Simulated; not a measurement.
# What a change does: single-point calculation on AlRu

System: AlRu (2 atoms in the cell).
Method of run 1: DFT, PBEsol, all-electron LAPW, scalar-relativistic, no spin polarisation.

Its volume is 0.88 times that of the source entry. Text and figures count atoms from 1; the logs count them from 0 in places.

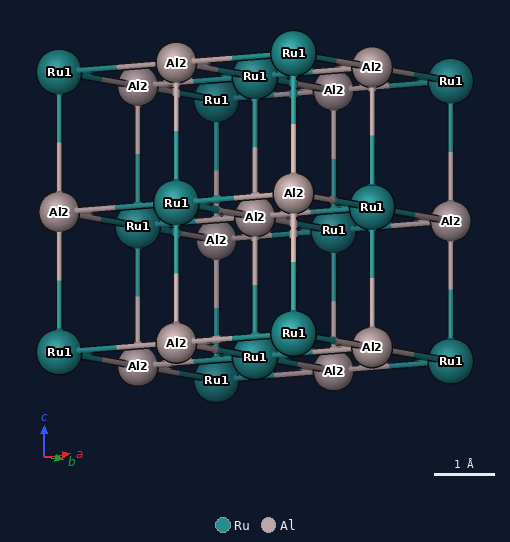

**Figure 1.** The input geometry (ball-and-stick view of the cell 4 times as large as that of the calculation, set on its symmetry axes, seen at an oblique angle; atoms are numbered from 1 in the order of the input).

Input, run 1:
```yaml
crystal:
  lattice:
    - [0.0, 2.3624116552, 2.3624116552]
    - [2.3624116552, 0.0, 2.3624116552]
    - [2.3624116552, 2.3624116552, 0.0]
  atoms:
    - { symbol: Ru, position: [0.0, 0.0, 0.0] }
    - { symbol: Al, position: [0.5, 0.5, 0.5] }
kpoints:
  mp_grid: { grid: [14, 14, 14] }
scf:
  occupations: { method: fermi_dirac, width: 0.05 }
hamiltonian:
  xc: pbesol
  pseudopotentials: { kind: all_electron, lapw: { basis_error: 0.001 } }
output:
  forces: true
  stress: true
  eigenvalues: true
  populations: true
```

Command:
```bash
dft run input.yaml --threads 1 --pin off --max-ram 2048MiB --backend cpu --events-out ev --progress --plain --runs-dir out
```

Hardware: 1 thread of Intel Xeon @ 2.90GHz (Ice Lake), 64 GiB of memory available, shared host.

Output, shortened to warnings, some set-up lines, iterations and results (run 1):
```
Basis set: ecut = 299.8637526529428 eV, 331 PW (Γ), exchange–correlation at level 2
Symmetry: 48 space group operations
k-points: 104 of 2744
Initial density: superposition of atomic densities (chi_scale 0.1, normalization cell, long waves kept (reshape's long-wave potential 0.00 eV rms))
[...]
SCF iter   1: F=—  HF=-129827.148603 eV  |F-HF|=—  |Δ(HF+E_count)|=         —  Δρ=2.93e-2  dr2=1.92e-1  ethr=4.45e-4  ⟨swp⟩=2.8  Hψ=17487  notcnv=0
SCF iter   2: F=—  HF=-129826.976694 eV  |F-HF|=—  |Δ(HF+E_count)|=   1.72e-1  Δρ=1.52e-2  dr2=7.15e-2  ethr=4.45e-4  ⟨swp⟩=2.6  Hψ=8282  notcnv=0
SCF iter   3: F=—  HF=-129826.904040 eV  |F-HF|=—  |Δ(HF+E_count)|=   7.27e-2  Δρ=7.83e-3  dr2=9.94e-3  ethr=1.66e-4  ⟨swp⟩=2.0  Hψ=8216  notcnv=0
SCF iter   4: F=—  HF=-129826.900222 eV  |F-HF|=—  |Δ(HF+E_count)|=         —  Δρ=1.99e-3  dr2=1.02e-3  ethr=2.31e-5  ⟨swp⟩=2.0  Hψ=7784  notcnv=0
SCF iter   5: F=—  HF=-129826.900238 eV  |F-HF|=—  |Δ(HF+E_count)|=   1.58e-5  Δρ=7.48e-4  dr2=1.60e-4  ethr=2.36e-6  ⟨swp⟩=2.0  Hψ=7785  notcnv=0
SCF iter   6: F=—  HF=-129826.900161 eV  |F-HF|=—  |Δ(HF+E_count)|=   7.74e-5  Δρ=1.66e-4  dr2=5.96e-6  ethr=1.39e-8  ⟨swp⟩=2.0  Hψ=13382  notcnv=0
SCF iter   7: F=—  HF=-129826.900160 eV  |F-HF|=—  |Δ(HF+E_count)|=   5.00e-7  Δρ=4.87e-5  dr2=5.26e-7  ethr=1.39e-8  ⟨swp⟩=2.0  Hψ=7783  notcnv=0
SCF iter   8: F=-129826.900159 eV  HF=-129826.900159 eV  |F-HF|=4.30e-8  |Δ(HF+E_count)|=   6.09e-7  Δρ=1.81e-5  dr2=6.28e-8  ethr=1.22e-9  ⟨swp⟩=2.0  Hψ=7783  notcnv=0
SCF 1 converged in 8 iterations: F = -129826.900159 eV  dr2 = 6.28e-8
SCF converged after 8 iterations
Free energy (F): -129826.900159 eV
Harris-Foulkes:  -129826.900159 eV  (|F-HF|=4.30e-8)
Internal energy: -129826.884646 eV  (E = F + TS)
E sigma→0 (E₀):  -129826.892402 eV
Entropy (-TS):   -0.015514 eV (-7.757 meV/atom)
Fermi energy:    18.955242 eV
--- Per-component energies (eV) ---
  E_band       = -5539.823219
  E_kinetic    = 134754.325282
  E_xc         = -4077.449006
  E_electrostatic = -260503.760921  (all electrons and nuclei)
  E_smearing   = -0.015514  (= −TS)
  E_closure    = 0.000000  (closes the sum)
  E_atoms      = -129813.334980  (free atoms, spherical and without spin; not in F)
  Σ components = -129826.900159   (vs F -129826.900159, Δ=0.00e0)
  Basis errors (estimates in eV, not in F): energy 3.6e-4 per atom: plane waves 3.2e-4 (1.7e-4 summed), levels above the bands 5.6e-95, relativity 1.4e-8, radial functions 4.4e-5, core shells 1.3e-7; eigenvalues (radial functions only) 2.6e-6; not estimated: angular momenta, meshes, grids; target …
--- Forces (eV/Å), atoms counted from 1 ---
  atom   1  Ru     0.00000000     0.00000000     0.00000000
  atom   2  Al     0.00000000    -0.00000000     0.00000000
  max |Σ_I F_I| component: 3.62e-31 eV/Å
--- Stress (GPa, compression-positive) ---
       26.001854       0.000000      -0.000000
        0.000000      26.001854       0.000000
       -0.000000       0.000000      26.001854
  P = ⅓ Tr σ = 26.0019 GPa (260.019 kbar)
--- Löwdin populations: 2 sites ---
  site symbol       q [e]
     0     Ru     44.1126
     1     Al     12.8005
  spilling = 0.001524 (of n_electrons = 57.000000)
```

The input of run 2 differs as follows (lines with − go, lines with + come):
```diff
-  pseudopotentials: { kind: all_electron, lapw: { basis_error: 0.001 } }
+  pseudopotentials: { kind: paw }
```

How does run 2 compare with run 1?

The total energies belong to different models, so their difference says nothing on which is more stable or more accurate. The pressure goes from 26.00 to 26.17 GPa. The SCF takes 6 iterations against 8. The plane waves at Γ go from 331 to 531. On the same kind of shared host run 2 took about 0.14 times as long. The two runs start from different initial densities, which also moves the count.

Output, shortened to warnings, some set-up lines, iterations and results (run 2):
```
Basis set: ecut = 420 eV, 531 PW (Γ), exchange–correlation on 48×48×48 points (8 copies of the dense FFT grid, shifted against one another)
Symmetry: 48 space group operations
k-points: 104 of 2744
Initial density: superposition of atomic densities (neutral atoms: chi_scale 0, normalization atom), corrected by the library's trained network
[...]
SCF iter   1: F=—  HF=-6340.357518 eV  |F-HF|=—  |Δ(HF+E_count)|=         —  Δρ=9.46e-3  dr2=7.03e-3  ethr=1.77e-3  ⟨swp⟩=5.2  Hψ=8250  notcnv=0
SCF iter   2: F=—  HF=-6340.355349 eV  |F-HF|=—  |Δ(HF+E_count)|=   2.17e-3  Δρ=5.19e-3  dr2=2.88e-3  ethr=3.70e-5  ⟨swp⟩=1.3  Hψ=2348  notcnv=0
SCF iter   3: F=—  HF=-6340.354438 eV  |F-HF|=—  |Δ(HF+E_count)|=   9.11e-4  Δρ=4.65e-4  dr2=1.86e-5  ethr=1.51e-5  ⟨swp⟩=2.5  Hψ=2304  notcnv=0
SCF iter   4: F=—  HF=-6340.354445 eV  |F-HF|=—  |Δ(HF+E_count)|=   6.98e-6  Δρ=1.32e-4  dr2=4.72e-6  ethr=9.79e-8  ⟨swp⟩=2.0  Hψ=2433  notcnv=0
SCF iter   5: F=—  HF=-6340.354445 eV  |F-HF|=—  |Δ(HF+E_count)|=   8.68e-7  Δρ=5.50e-5  dr2=9.45e-7  ethr=2.48e-8  ⟨swp⟩=1.0  Hψ=1480  notcnv=0
SCF iter   6: F=-6340.354444 eV  HF=-6340.354444 eV  |F-HF|=2.93e-8  |Δ(HF+E_count)|=   1.79e-7  Δρ=1.37e-5  dr2=3.64e-8  ethr=5.26e-10  ⟨swp⟩=3.0  Hψ=5517  notcnv=0
SCF 1 converged in 6 iterations: F = -6340.354444 eV  dr2 = 3.64e-8
SCF converged after 6 iterations
Free energy (F): -6340.354444 eV
Harris-Foulkes:  -6340.354444 eV  (|F-HF|=2.93e-8)
Internal energy: -6340.338953 eV  (E = F + TS)
E sigma→0 (E₀):  -6340.346699 eV
Entropy (-TS):   -0.015491 eV (-7.746 meV/atom)
Fermi energy:    16.630543 eV
--- Per-component energies (eV) ---
  E_band       = -116.161133
  E_kinetic    = 550.883525
  E_local      = -1779.159735  (includes V_loc(G=0)·N_el)
  E_nonlocal   = 361.632966
  E_hartree    = 626.399784
  E_xc         = -231.954597
  E_vxc        = -271.747596  (∫ρ·V_xc dr)
  E_paw        = -3857.564135  (= ΣΔE_a)
  E_vpaw       = -230.560784  (= ΣTr[D̂ρ^β])
  E_aug_tail   = -0.000182  (compensation charges beyond the density's cutoff)
  E_ewald      = -2010.849014
  E_core_change = 0.272435  (= ΣΔE_core)
  E_smearing   = -0.015491  (= −TS)
  E_closure    = -0.000000  (closes the sum)
  Σ components = -6340.354444   (vs F -6340.354444, Δ=0.00e0)
--- Forces (eV/Å), atoms counted from 1 ---
  atom   1  Ru    -0.00000000     0.00000000     0.00000000
  atom   2  Al     0.00000000    -0.00000000     0.00000000
  max |Σ_I F_I| component: 6.57e-31 eV/Å
--- Stress (GPa, compression-positive) ---
       26.165953       0.000000       0.000000
       -0.000000      26.165953       0.000000
       -0.000000       0.000000      26.165953
  P = ⅓ Tr σ = 26.1660 GPa (261.660 kbar)
--- Löwdin populations: 2 sites ---
  site symbol       q [e]
     0     Ru     16.1898
     1     Al      2.7192
  spilling = 0.004788 (of n_electrons = 19.000000)
```

The two runs side by side:

| quantity | run 1 | run 2 |
| --- | --- | --- |
| outcome | converged | converged |
| free energy per atom (eV) | −64913.4501 | −3170.1772 |
| energy per atom, smearing taken to zero (eV) | −64913.4462 | −3170.1733 |
| pressure (GPa) | 26.00 | 26.17 |
| largest force (eV/Å) | 0.000 | 0.000 |
| SCF iterations | 8 | 6 |
| irreducible k-points | 104 | 104 |
| plane waves at Γ | 331 | 531 |
| wall time (shared host) | 24 s | 3.3 s |

For both runs: The cell is under a pressure of 26 GPa at this level, so it is not at its volume of zero pressure.
